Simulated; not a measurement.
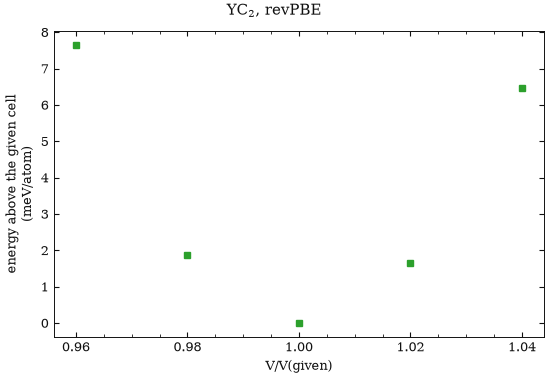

The figure shows the energy above the given cell against V/V(given) for YC₂, space group I4/mmm (No. 139) (cell built by us, not taken from a database).

The given structure:
```yaml
crystal:
  lattice:
    - [-1.85429, 1.85429, 3.10445]
    - [1.85429, -1.85429, 3.10445]
    - [1.85429, 1.85429, -3.10445]
  atoms:
    - { symbol: Y, position: [0.00000, 0.00000, 0.00000] }
    - { symbol: C, position: [0.39490, 0.39490, 0.00000] }
    - { symbol: C, position: [0.60510, 0.60510, 0.00000] }
```

Computed with an electronic-structure code: plane-wave density functional theory, PAW datasets, Gaussian smearing 0.05 eV: equation of state, the given zero-pressure cell scaled in volume with shape and atoms relaxed (as far as symmetry leaves them free). Level: revPBE, no spin polarisation. The state reached is without moments.

- exact exchange fraction: 0
- fraction rule: fixed
- exchange screening: 0 1/Å
- wave cutoff: 420 eV
- k mesh: 8×8×8

V(given) is 14.23 Å³/atom.

From this curve and the settings, what does the calculation give for the pressure at the same points?

The pressure falls from 4.47 GPa at V/V(given) 0.96 to −3.57 GPa at 1.04, and changes sign near 1.00.

```
V/V(given)  pressure (GPa)
      0.96            4.47
      0.98            2.11
      1.00            0.00
      1.02           -1.88
      1.04           -3.57
```

Cost: 5 of the runs behind this (revPBE fixed-volume relaxation; inputs of 3 atoms) took 2.5 to 3.4 s of wall time each (median 2.8 s), on 4 threads of Arm Neoverse V2. Launch command: `dft run input.yaml --threads 4 --pin off --max-ram 8192MiB --backend cpu --events-out ev --progress --plain --runs-dir out`. The hosts were shared, and the program was a development build.
